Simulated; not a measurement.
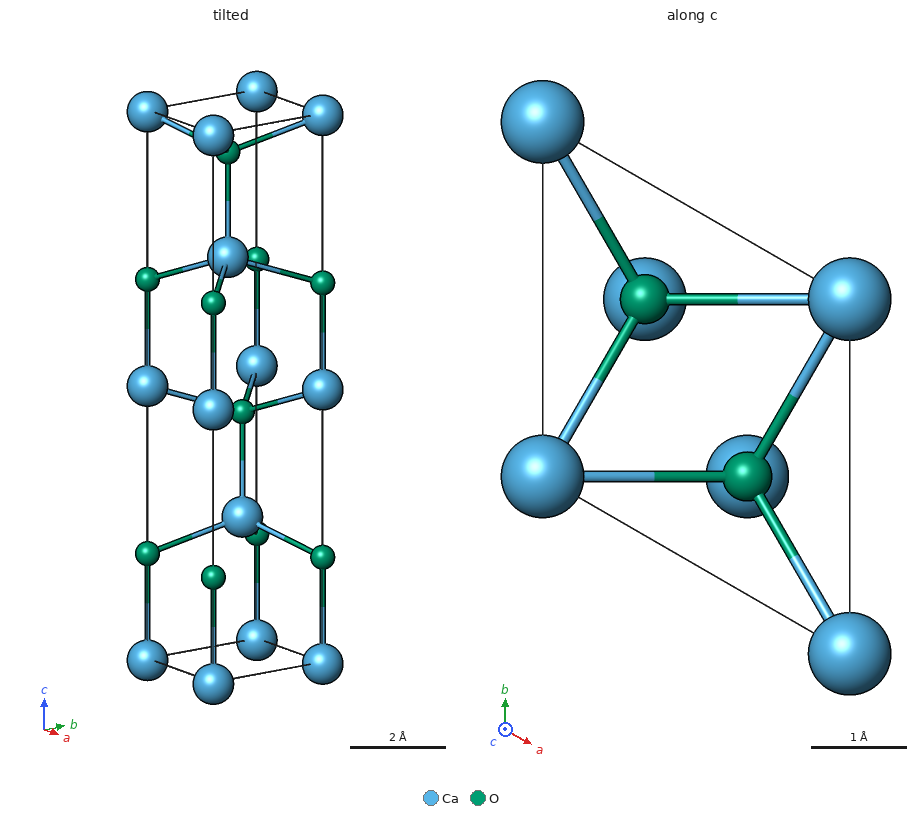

Ball-and-stick model, viewed slightly off an axis and along the c axis. Thin lines show the conventional unit cell, with boundary atoms drawn in all their periodic places.

CaO, space group P6_3mc (No. 186), a = 3.733 Å, b = 3.733 Å, c = 11.692 Å, α = 90.00°, β = 90.00°, γ = 120.00°. Starting structure: a structure type filled with these elements by a generator (whether the compound takes this form wasn't checked). Earlier steps of the study may have refined or changed the cell and positions. The program was used for an electronic-structure calculation on it.

This one geometry was computed with an electronic-structure code (DFT, plane waves, PAW) at four levels of theory: r2SCAN, PBE0, HSE06 and PBE. It was relaxed beforehand with r2SCAN.

### How does the band gap change with the level of theory?

PBE: a gap of 3.41 eV, indirect; r2SCAN: a gap of 3.85 eV, indirect; HSE06: a gap of 4.82 eV, indirect; PBE0: a gap of 5.53 eV, indirect.

### Collect the results in a table.

| level | cutoff (eV) | k-mesh of the run's cell | gap (eV) | pressure (GPa) |
| --- | --- | --- | --- | --- |
| r2SCAN | 500 | 12×12×2 | 3.85 | 0.0 |
| PBE0 | 420 | 6×6×2 | 5.53 | 0.1 |
| HSE06 | 420 | 6×6×2 | 4.82 | 0.1 |
| PBE | 420 | 12×12×2 | 3.41 | 1.4 |

Gaps are taken on the k-mesh or band path of each run.

Timing: 4 timed runs behind this (inputs of 8 atoms) needed 15 to 45 s of wall time each, on 2 threads of AMD EPYC 7R13 (Zen 3), plus one NVIDIA H100 GPU for 2 of the runs. Of these: r2SCAN single point, 15 s on 2 threads; PBE0 single point, 45 s on one NVIDIA H100 GPU, with 2 threads. Each time covers all that its run computed. The hosts were shared, and the program was a development build.
